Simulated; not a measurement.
## Two runs on Sb

System: Sb (R-3m, 2 atoms in the cell).
Method of the first run: DFT, r2SCAN, plane waves, PAW, no spin polarisation.

The structure is a generated one, with these elements put on the sites of a known structure type; it need not be a known phase. Text and figures count atoms from 1; the logs count them from 0 in places.

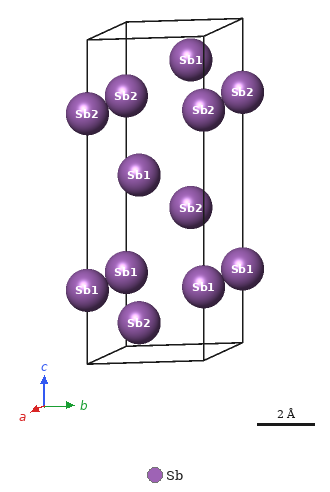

Figure 1. The input geometry (spheres-only view of the cell 3 times as large as that of the calculation, set on its symmetry axes, seen slightly off an axis; atoms are numbered from 1 in the order of the input).

The input, the first run:
```yaml
crystal:
  lattice:
    - [2.101509, 3.639915, 0.0]
    - [-2.101509, 3.639915, 0.0]
    - [0.0, -2.42661, 3.890786]
  atoms:
    - { symbol: Sb, position: [0.22764, 0.22764, 0.68292] }
    - { symbol: Sb, position: [0.77236, 0.77236, 0.31708] }
  symmetry: { tolerance: 0.0003 }
kpoints:
  mp_grid: { grid: [8, 8, 8], shift: [0, 0, 0] }
magnetization:
  spin_polarized: false
scf:
  occupations: { method: fermi_dirac }
hamiltonian:
  pseudopotentials: { kind: paw }
  xc: r2scan
basis:
  ecutwfc: 500
output:
  forces: true
  stress: true
  eigenvalues: true
accuracy: high
```

Command:
```bash
dft run input.yaml --threads 1 --pin off --max-ram 2560MiB --backend cpu --events-out ev --progress --plain --runs-dir out
```

Hardware: 1 thread of an Arm (aarch64) CPU, shared host.

Output, shortened to warnings, some set-up lines, iterations and results (the first run):
```
Warning: crystal.lattice misses the space group found at crystal.symmetry.tolerance 3.0e-4 in a digit that the deck types, which is why this is a warning: making the lattice exact moves one of its numbers by a whole unit of that number's last typed decimal, or more. The operation that it misses by the most changes a squared length by the fraction 2.55e-6. The run uses the lattice that is a …
Basis set: ecut = 500 eV, 1545 PW (Γ), exchange–correlation on 180×180×200 points (125 copies of the dense FFT grid, shifted against one another)
Symmetry: 12 space group operations
k-points: 65 of 512
Initial density: superposition of atomic densities (neutral atoms: chi_scale 0, normalization atom), corrected by the library's trained network
[...]
SCF iter   1: F=—  HF=-12998.142969 eV  |F-HF|=—  |Δ(HF+E_count)|=         —  Δρ=4.96e-3  dr2=9.53e-3  dr2_τ=2.64e-3  ethr=1.77e-3  ⟨swp⟩=6.1  Hψ=6499  notcnv=0
SCF iter   2: F=—  HF=-12998.157752 eV  |F-HF|=—  |Δ(HF+E_count)|=   1.48e-2  Δρ=2.87e-3  dr2=3.79e-3  dr2_τ=4.13e-5  ethr=3.18e-5  ⟨swp⟩=2.4  Hψ=2602  notcnv=0
SCF iter   3: F=—  HF=-12998.158294 eV  |F-HF|=—  |Δ(HF+E_count)|=   5.42e-4  Δρ=6.27e-4  dr2=2.65e-4  dr2_τ=7.84e-6  ethr=1.26e-5  ⟨swp⟩=3.0  Hψ=2226  notcnv=0
SCF iter   4: F=—  HF=-12998.158273 eV  |F-HF|=—  |Δ(HF+E_count)|=   2.15e-5  Δρ=2.07e-4  dr2=3.23e-5  dr2_τ=4.46e-7  ethr=8.84e-7  ⟨swp⟩=3.0  Hψ=2274  notcnv=0
SCF iter   5: F=—  HF=-12998.158282 eV  |F-HF|=—  |Δ(HF+E_count)|=   9.69e-6  Δρ=6.87e-5  dr2=3.91e-6  dr2_τ=7.25e-8  ethr=1.08e-7  ⟨swp⟩=2.0  Hψ=1505  notcnv=0
SCF iter   6: F=—  HF=-12998.158284 eV  |F-HF|=—  |Δ(HF+E_count)|=   2.08e-6  Δρ=1.74e-5  dr2=1.42e-7  dr2_τ=6.67e-9  ethr=1.30e-8  ⟨swp⟩=2.0  Hψ=1594  notcnv=0
SCF iter   7: F=-12998.158284 eV  HF=-12998.158284 eV  |F-HF|=9.38e-9  |Δ(HF+E_count)|=   1.82e-7  Δρ=5.57e-6  dr2=1.62e-8  dr2_τ=7.65e-10  ethr=3.33e-10  ⟨swp⟩=6.3  Hψ=5554  …
SCF iter   8: F=—  HF=-12998.158284 eV  |F-HF|=—  |Δ(HF+E_count)|=   1.56e-8  Δρ=8.17e-7  dr2=3.55e-10  dr2_τ=1.32e-11  ethr=5.41e-11  ⟨swp⟩=2.0  Hψ=2236  notcnv=0
SCF iter   9: F=—  HF=-12998.158284 eV  |F-HF|=—  |Δ(HF+E_count)|=  5.02e-10  Δρ=2.14e-7  dr2=5.24e-11  dr2_τ=2.60e-13  ethr=1.18e-12  ⟨swp⟩=2.0  Hψ=1576  notcnv=0
SCF iter  10: F=-12998.158284 eV  HF=-12998.158284 eV  |F-HF|=3.64e-12  |Δ(HF+E_count)|=  1.27e-11  Δρ=4.99e-8  dr2=1.69e-12  dr2_τ=3.56e-14  ethr=1.00e-12  ⟨swp⟩=6.1  …
SCF 1 converged in 10 iterations: F = -12998.158284 eV  dr2 = 1.69e-12
SCF converged after 10 iterations
Free energy (F): -12998.158284 eV
Harris-Foulkes:  -12998.158284 eV  (|F-HF|=3.64e-12)
Internal energy: -12998.150306 eV  (E = F + TS)
E sigma→0 (E₀):  -12998.154295 eV
Entropy (-TS):   -0.007979 eV (-3.989 meV/atom)
Fermi energy:    10.553642 eV
--- Per-component energies (eV) ---
  E_band       = -354.467424
  E_kinetic    = 414.320210
  E_local      = -3212.343124  (includes V_loc(G=0)·N_el)
  E_nonlocal   = 726.469169
  E_hartree    = 1461.726336
  E_xc         = -255.282859
  E_vxc        = -206.321338  (∫ρ·V_xc dr)
  E_paw        = -9204.087313  (= ΣΔE_a)
  E_vpaw       = -1013.906583  (= ΣTr[D̂ρ^β])
  E_aug_tail   = -0.000001  (compensation charges beyond the density's cutoff)
  E_vtau       = 13.861541  (kinetic-family band-sum trace: ∫τ·v_τ [+ j·A + Jᵃ·Aᵃ] dr)
  E_ewald      = -2929.964796
  E_core_change = 1.012074  (= ΣΔE_core)
  E_smearing   = -0.007979  (= −TS)
  E_closure    = 0.000000  (closes the sum)
  Σ components = -12998.158284   (vs F -12998.158284, Δ=0.00e0)
--- Forces (eV/Å), atoms counted from 1 ---
  atom   1  Sb    -0.00000000    -0.00000000     0.89965434
  atom   2  Sb     0.00000000     0.00000000    -0.89965434
  max |Σ_I F_I| component: 1.11e-16 eV/Å
--- Stress (GPa, compression-positive) ---
        6.308718       0.000000       0.000000
        0.000000       6.308718       0.000000
        0.000000       0.000000       4.475982
  P = ⅓ Tr σ = 5.6978 GPa (56.978 kbar)
```

The input of the second run differs as follows (lines with − go, lines with + come):
```diff
-  mp_grid: { grid: [8, 8, 8], shift: [0, 0, 0] }
+  mp_grid: { grid: [5, 5, 5], shift: [0, 0, 0] }
-accuracy: high
```

What does this change do to the results?

The free energy of the second run is 16.1 meV per atom lower, the joint effect of these numerical settings. The largest force goes from 0.900 to 0.758 eV/Å. The SCF takes 6 iterations against 10. The irreducible k-points go from 65 to 19.

Output, shortened to warnings, some set-up lines, iterations and results (the second run):
```
Warning: crystal.lattice misses the space group found at crystal.symmetry.tolerance 3.0e-4 in a digit that the deck types, which is why this is a warning: making the lattice exact moves one of its numbers by a whole unit of that number's last typed decimal, or more. The operation that it misses by the most changes a squared length by the fraction 2.55e-6. The run uses the lattice that is a …
Basis set: ecut = 500 eV, 1545 PW (Γ), exchange–correlation on 128×128×144 points (64 copies of the dense FFT grid, shifted against one another)
Symmetry: 12 space group operations
k-points: 19 of 125
Initial density: superposition of atomic densities (neutral atoms: chi_scale 0, normalization atom), corrected by the library's trained network
[...]
SCF iter   1: F=—  HF=-12998.175440 eV  |F-HF|=—  |Δ(HF+E_count)|=         —  Δρ=4.36e-3  dr2=4.65e-3  dr2_τ=2.58e-3  ethr=1.77e-3  ⟨swp⟩=6.1  Hψ=1885  notcnv=0
SCF iter   2: F=—  HF=-12998.189618 eV  |F-HF|=—  |Δ(HF+E_count)|=   1.42e-2  Δρ=2.42e-3  dr2=1.74e-3  dr2_τ=2.81e-5  ethr=1.55e-5  ⟨swp⟩=2.8  Hψ=855  notcnv=0
SCF iter   3: F=—  HF=-12998.190461 eV  |F-HF|=—  |Δ(HF+E_count)|=   8.43e-4  Δρ=6.40e-4  dr2=1.65e-4  dr2_τ=7.55e-6  ethr=5.82e-6  ⟨swp⟩=2.2  Hψ=448  notcnv=0
SCF iter   4: F=—  HF=-12998.190496 eV  |F-HF|=—  |Δ(HF+E_count)|=   3.45e-5  Δρ=1.37e-4  dr2=1.32e-5  dr2_τ=1.77e-7  ethr=5.50e-7  ⟨swp⟩=3.0  Hψ=647  notcnv=0
SCF iter   5: F=—  HF=-12998.190495 eV  |F-HF|=—  |Δ(HF+E_count)|=   2.38e-7  Δρ=4.60e-5  dr2=1.73e-6  dr2_τ=2.84e-8  ethr=4.41e-8  ⟨swp⟩=2.0  Hψ=455  notcnv=0
SCF iter   6: F=-12998.190496 eV  HF=-12998.190496 eV  |F-HF|=2.57e-8  |Δ(HF+E_count)|=   4.39e-7  Δρ=1.12e-5  dr2=9.69e-8  dr2_τ=3.35e-9  ethr=3.33e-10  ⟨swp⟩=4.5  Hψ=1720  …
SCF 1 converged in 6 iterations: F = -12998.190496 eV  dr2 = 9.69e-8
SCF converged after 6 iterations
Free energy (F): -12998.190496 eV
Harris-Foulkes:  -12998.190496 eV  (|F-HF|=2.57e-8)
Internal energy: -12998.177398 eV  (E = F + TS)
E sigma→0 (E₀):  -12998.183947 eV
Entropy (-TS):   -0.013098 eV (-6.549 meV/atom)
Fermi energy:    10.532034 eV
--- Per-component energies (eV) ---
  E_band       = -354.601992
  E_kinetic    = 414.228519
  E_local      = -3212.130700  (includes V_loc(G=0)·N_el)
  E_nonlocal   = 726.386231
  E_hartree    = 1461.545465
  E_xc         = -255.272858
  E_vxc        = -206.330535  (∫ρ·V_xc dr)
  E_paw        = -9203.981331  (= ΣΔE_a)
  E_vpaw       = -1013.715115  (= ΣTr[D̂ρ^β])
  E_aug_tail   = -0.000001  (compensation charges beyond the density's cutoff)
  E_vtau       = 13.877476  (kinetic-family band-sum trace: ∫τ·v_τ [+ j·A + Jᵃ·Aᵃ] dr)
  E_ewald      = -2929.964796
  E_core_change = 1.012074  (= ΣΔE_core)
  E_smearing   = -0.013098  (= −TS)
  E_closure    = 0.000000  (closes the sum)
  Σ components = -12998.190496   (vs F -12998.190496, Δ=0.00e0)
--- Forces (eV/Å), atoms counted from 1 ---
  atom   1  Sb     0.00000000    -0.00000000     0.75830925
  atom   2  Sb    -0.00000000     0.00000000    -0.75830925
  max |Σ_I F_I| component: 1.85e-17 eV/Å
--- Stress (GPa, compression-positive) ---
        6.552953       0.000000       0.000000
        0.000000       6.552953       0.000000
        0.000000       0.000000       3.763705
  P = ⅓ Tr σ = 5.6232 GPa (56.232 kbar)
```

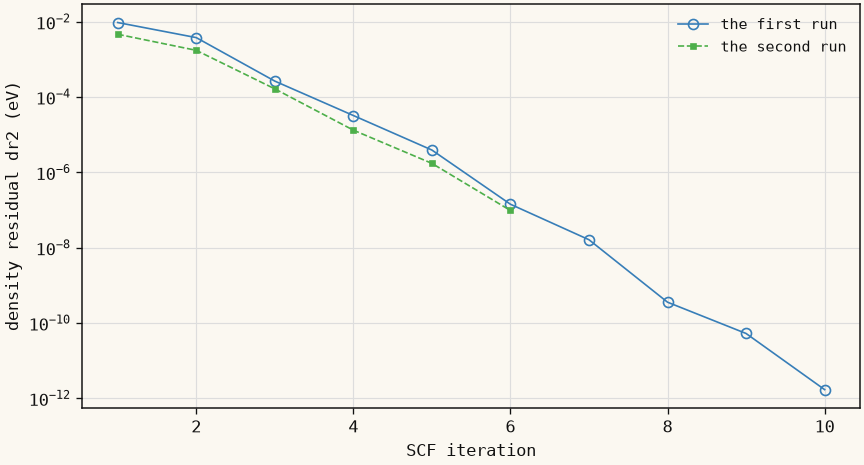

Figure 2. Convergence of the two runs: density residual dr2 against the SCF iteration. The first run takes 10 iterations in all, and the second run takes 6.

The two runs side by side:

| quantity | the first run | the second run |
| --- | --- | --- |
| outcome | converged | converged |
| free energy per atom (eV) | −6499.0791 | −6499.0952 |
| energy per atom, smearing taken to zero (eV) | −6499.0771 | −6499.0920 |
| pressure (GPa) | 5.70 | 5.62 |
| largest force (eV/Å) | 0.900 | 0.758 |
| SCF iterations | 10 | 6 |
| irreducible k-points | 65 | 19 |
| plane waves at Γ | 1545 | 1545 |
| wall time (shared host) | 18 s | 4.4 s |

For both runs: Warnings: the structure was made exactly symmetric. For the first run: The cell is under a pressure of 5.7 GPa at this level, so it is not at its volume of zero pressure. For the second run: The cell is under a pressure of 5.6 GPa at this level, so it is not at its volume of zero pressure.
